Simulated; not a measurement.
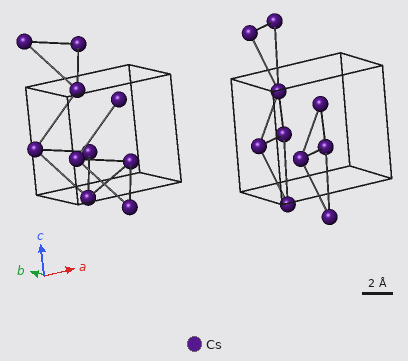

Two geometries of solid Cs (built on the random type) (coarse preliminary run), drawn at one scale. One is the start of a relaxation, the other its converged end. A ball-and-stick model of the cell of the calculation, seen slightly off an axis.

Level of theory: DFT PBE, scalar-relativistic, plane waves, PAW. Set-up: plane-wave cutoff 420 eV; k-point mesh 4 × 2 × 4; occupations gaussian; smearing width 0.1 eV; no spin polarisation; cell and atoms relaxed; force threshold 0.04 eV/Å; at most 70 steps.

### Which geometry has the lower energy?

The left one is the relaxed one. Case: random cell without symmetry. After 9 accepted moves (10 points after the start) the energy has fallen by 372 meV per atom. Largest force component: 0.96 eV/Å at the start, 0.014 eV/Å at the end. The pressure goes from 0.49 to −0.01 GPa. The SCF was repeated once at an unchanged geometry on a basis and grid sized afresh for the cell, which shifted the energy by less than 0.05 meV per atom at most. The atom that moves furthest relative to the cell is a Cs atom (1.32 Å roughly along [−3 0 1]). Cell: a 7.772 → 7.282 Å (−6.3 %), b 8.176 → 8.334 Å (+1.9 %), c 7.828 → 7.462 Å (−4.7 %), α 76.7° → 79.2°, β 80.7° → 83.0°, γ 102.6° → 103.3°. Volume −7.5 %. Near-neighbour distances that change, for instance: Cs–Cs 3.583 → 5.446 Å, Cs–Cs 4.079 → 5.829 Å, Cs–Cs 6.506 → 4.926 Å, Cs–Cs 6.401 → 5.111 Å. Near contacts open: Cs–Cs (4.08 → 5.83 Å). Bond angles that change, for instance: Cs–Cs–Cs 134.1° → 97.1°, Cs–Cs–Cs 95.7° → 63.6°, Cs–Cs–Cs 64.7° → 67.7°. The space group stays P1 (No. 1).

Limits of the set-up: the k-point mesh may be coarse for a cell with partly filled bands.

The PBE cell relaxation behind this (3 atoms in its input) took 21 s (wall time) on 4 threads (processor not recorded). The program was a development build.
